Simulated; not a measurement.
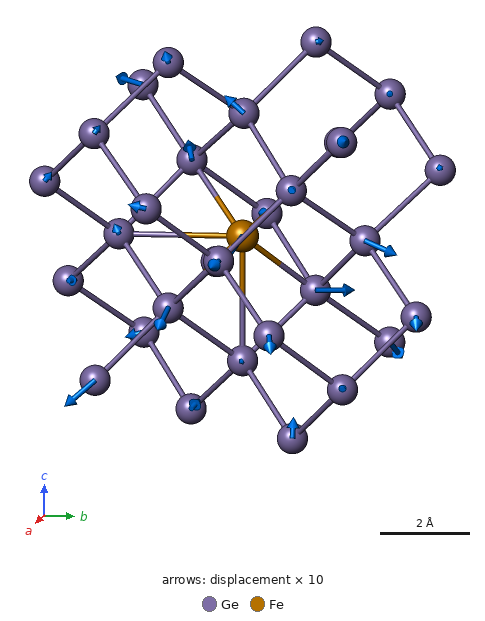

This is a relaxation of a defect cell of composition Ge₆₄Fe (cell charge +2). The starting structure is drawn; blue arrows show the displacements, 10 times their true length.

Style: ball-and-stick. Shown: the atoms within 5.8 Å of the atom that moves most (axes of the cell of the calculation), slightly off an axis.

Method: DFT, PBEsol, PAW, plane waves. Settings: plane-wave cutoff 420 eV; k-point mesh 1 × 1 × 1; mesh shifted by (0.25, 0.25, 0.25); collinear spin; atoms relaxed in a fixed cell; force threshold 0.03 eV/Å; at most 80 steps.

> Describe the change and its energy.

The Fe atom moves most: 0.10 Å along [−1 −2 −3]. Largest moves by element: Fe 0.10 Å, Ge 0.10 Å. The cell stays as it was. Among the contacts that change: Fe–Ge 2.431 → 2.518 Å, Ge–Ge 2.424 → 2.506 Å, Fe–Ge 2.861 → 2.785 Å, Fe–Ge 2.440 → 2.500 Å. Among the angles between lasting bonds that change: Ge–Ge–Fe 179.4° → 175.0°, Ge–Ge–Fe 71.9° → 67.6°, Ge–Ge–Ge 108.0° → 112.0°. The energy falls by 0.505 eV per cell of the calculation in 5 geometry steps. The largest force component goes from 0.83 to 0.018 eV/Å. Cost: 19 s on 1 × NVIDIA GB300 Max-Q with 8 threads of Arm Neoverse-V2, peak memory 2.3 GiB.

Limits of the set-up: the cell is charged, on a uniform background, and energies carry no finite-size correction.
